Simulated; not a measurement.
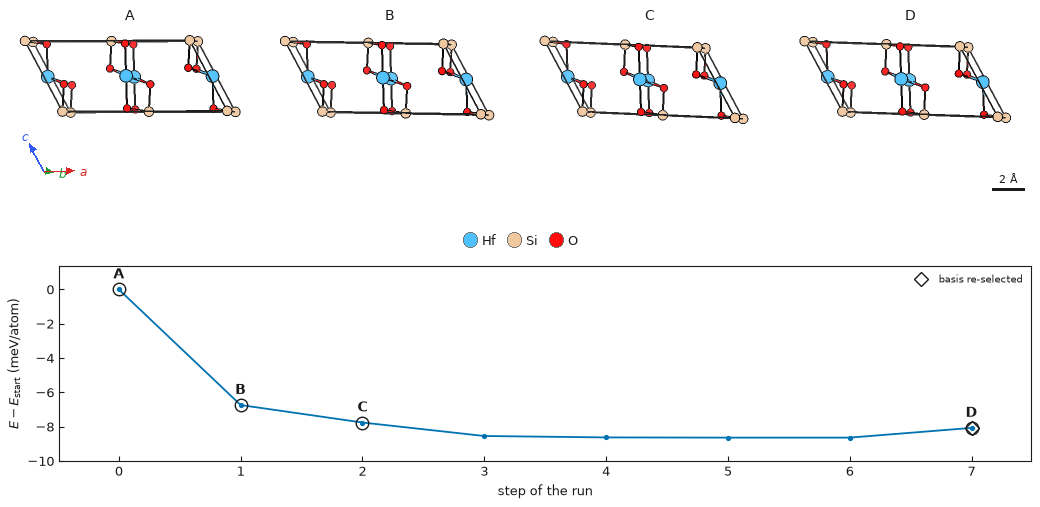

Frames of a relaxation of a crystal of HfSiO4 (built on the CaPbI4-12 type type), marked on the history of the run. The picture is a ball-and-stick view of the conventional cell (2 times the calculation's cell), seen from a free direction. Lengths and directions refer to the drawn axes.

All numbers below come from DFT, r2SCAN+rVV10, plane waves, PAW. Set-up: plane-wave cutoff 500 eV; k-point mesh 8 × 8 × 6; occupations fermi dirac; smearing width 0.03 eV; no spin polarisation; cell and atoms relaxed; force threshold 0.01 eV/Å; at most 120 steps.

> Describe the path.

After 6 accepted moves (7 points after the start) the energy has fallen by 8.1 meV per atom. The largest force component goes from 0.13 to 0.00093 eV/Å. The pressure goes from −1.59 to 0.04 GPa. The SCF was repeated once at an unchanged geometry on a basis and grid sized afresh for the cell, which shifted the energy by 0.6 meV per atom at most. The largest moves relative to the cell, 0.075 Å, are those of O atoms. Si and Hf stay in place. The volume changes by −7.8 %, with a 10.781 → 10.168 Å (−5.7 %), b 2.977 → 2.979 Å (+0.1 %), c 5.173 → 5.177 Å (+0.1 %), β 118.3° → 120.7°. Among the contacts that change: O–Si 1.772 → 1.756 Å, Hf–O 2.097 → 2.102 Å. The space group stays C2/m (No. 12). The run took 2.1 min on 2 threads of AMD EPYC 7R13 Processor (Zen 3), on a shared host, peak memory 1.3 GiB. Energy changes below include the shifts from bases selected anew. From step 0 to 1: O atoms move most (0.04 Å), volume −5.1 %, energy −6.7 meV per atom. From step 1 to 2: O atoms move most (0.04 Å), volume −4.8 %, energy −1.0 meV per atom. From step 2 to 7: O atoms move most (0.02 Å), volume +2.0 %, energy −0.3 meV per atom.
